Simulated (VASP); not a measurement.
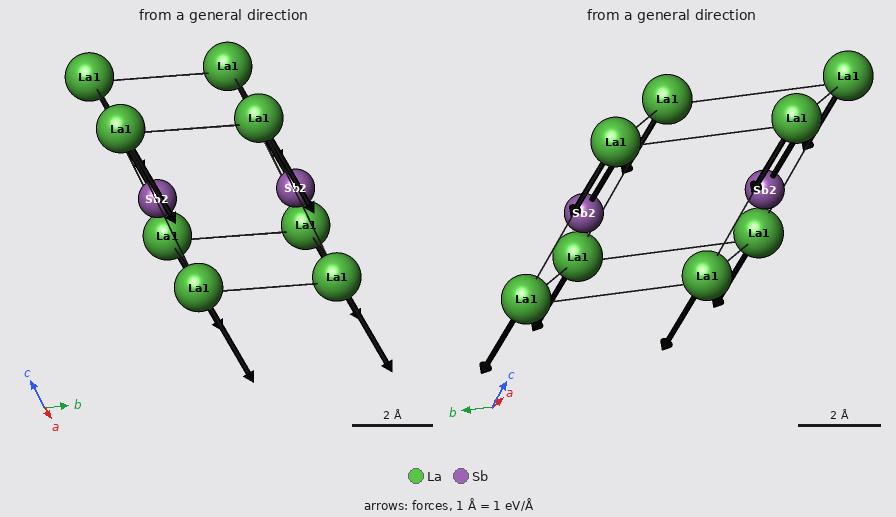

The image is a spheres-only drawing of a crystal, viewed from two general directions. The cell (the run's own, in a reduced setting) is drawn as a box. The arrows are the computed forces on the atoms.

System: LaSb. Theory: VASP, DFT, LDA, plane waves, PAW. Numerical settings: plane waves to 520 eV, k-points about 0.28 Å⁻¹ apart, Fermi-Dirac smearing of 0.02 eV.

### Has this structure been optimised to equilibrium?

No. The atoms still feel forces of up to about 2.2 eV/Å, far above a usual threshold of 0.01 to 0.03 eV/Å.

### Which atom feels the largest force?

La1 and Sb2, about 2.2 eV/Å.

The structure comes from a structure type filled with these elements by a generator (whether the compound takes this form wasn't checked). Earlier steps of the study may have refined or changed the cell and positions. It was the input of a calculation with VASP.

Run time: the LDA single point behind this (2 atoms in its input) needed 2 min (wall time) on one MPI rank of Intel Xeon Platinum 8488C. Launch command: `mpirun -np 1 vasp_std`. The host was shared, so the time is rough.
